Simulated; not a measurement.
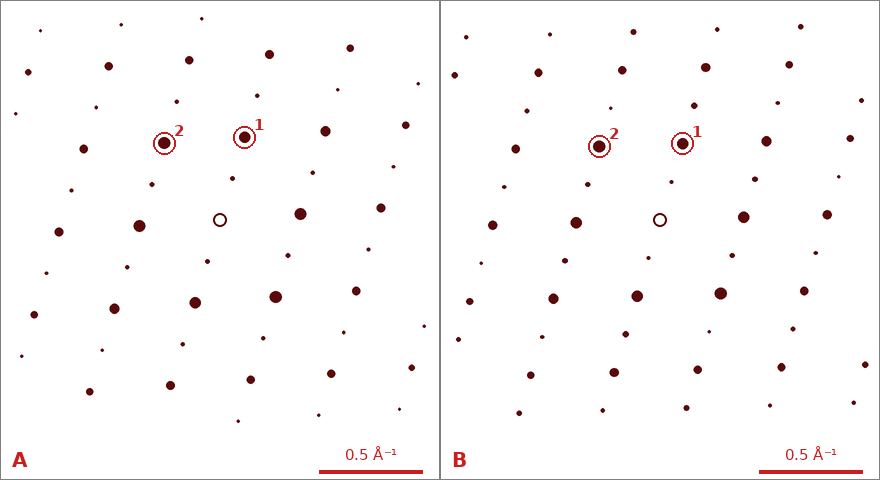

Kinematic electron diffraction patterns (300 kV, B = 0.5 Å², same scale) along [1-10] of the run's own cell, for the start and the end of one relaxation of Ta2N with DFT r2SCAN, scalar-relativistic, plane waves, PAW. k mesh 18×18×18. The start is a generated model structure, and the relaxation ends in the nearest stationary point of its symmetry, not necessarily the ground state. Spot 1 is -2 -2 -2 and spot 2 is -1 -1 -2 in both.

Start structure:

```
CELL_PARAMETERS angstrom
1.57304 0.90820 4.75099
-1.57304 0.90820 4.75099
0.00000 -1.81639 4.75099
ATOMIC_POSITIONS crystal
Ta 0.75000 0.75000 0.75000
Ta 0.25000 0.25000 0.25000
N 0.00000 0.00000 0.00000
```

Q: Which pattern belongs to the start structure, and which to the relaxed one?

A: A is the start: its cell gives d(1) = 2.375 Å, d(2) = 2.164 Å and an angle of 52.6°. B is the relaxed structure, with d(1) = 2.581 Å (+8.6 %), d(2) = 2.152 Å (-0.6 %) and 56.2°.

Q: Summarise the relaxation behind the change.

A: The volume changed by -1.9 % to 13.32 Å³ an atom; with the mean shift removed, the atoms moved by up to 0.06 Å relative to the cell; the space group stayed R-3m (No. 166); the free energy fell by 83 meV an atom. Relaxed cell: a = 5.443 Å, b = 5.443 Å, c = 5.443 Å, α = 31.88°, β = 31.88°, γ = 31.88°.

Cost: the r2SCAN cell relaxation behind this (3 atoms in its input) needed 4 min (wall time) on one thread of Intel Xeon 6975P-C (Granite Rapids), with a peak memory of 0.88 GiB. Launch command: `dft run input.yaml --threads 1 --pin off --max-ram 2560MiB --backend cpu --events-out ev --progress --plain --runs-dir out`. The host was shared, so the time is rough. The program was a development build.
